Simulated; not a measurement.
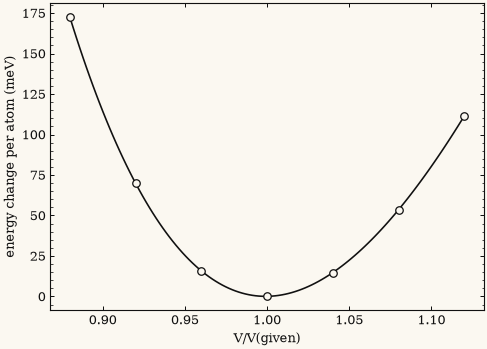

The figure shows the energy change per atom against V/V(given) for Ru, space group Fd-3m (No. 227).

Structure:
```yaml
crystal:
  lattice:
    - [0.00000, 2.76909, 2.76909]
    - [2.76909, 0.00000, 2.76909]
    - [2.76909, 2.76909, 0.00000]
  atoms:
    - { symbol: Ru, position: [0.12500, 0.12500, 0.12500] }
    - { symbol: Ru, position: [0.87500, 0.87500, 0.87500] }
```

Method: plane-wave DFT, scalar-relativistic PAW made under PBE with cores redone for the functional, no dispersion; the given relaxed cell is scaled uniformly, energy at zero smearing counts from the unscaled cell, pressure at the given Fermi-Dirac smearing is positive in compression. Level: BLYP, no spin polarisation.

| setting | value |
| --- | --- |
| wave cutoff | 420 eV |
| smearing width | 0.1 eV |
| k mesh | 11×11×11 |

V(given) is 21.23 Å³/atom.

This calculation gives: equilibrium volume 21.21 Å³/atom and bulk modulus 143 GPa.

Now the level changes from BLYP to RPBE, each curve being scaled from that level's own relaxed cell. How do these quantities change?

The equilibrium volume falls from 21.21 to 20.64 Å³/atom (−2.7 %) and the bulk modulus rises from 143 to 153 GPa (+7.0 %).

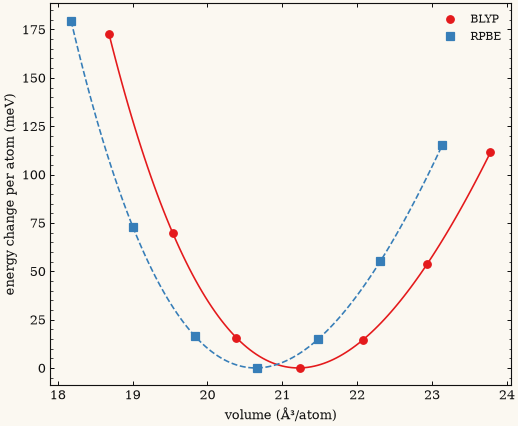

The two results together.

V0 and the bulk modulus come from third-order Birch–Murnaghan fits.

Wall time of the runs with 2 atoms in the input: BLYP equation of state (7 runs), 0.6 to 0.88 s each; RPBE equation of state (7 runs), 0.77 to 1 s each. They ran on 2 threads of Intel Xeon 6975P-C (Granite Rapids). Each time covers all that its run computed. The hosts were shared, so the times are rough. The program was a development build.
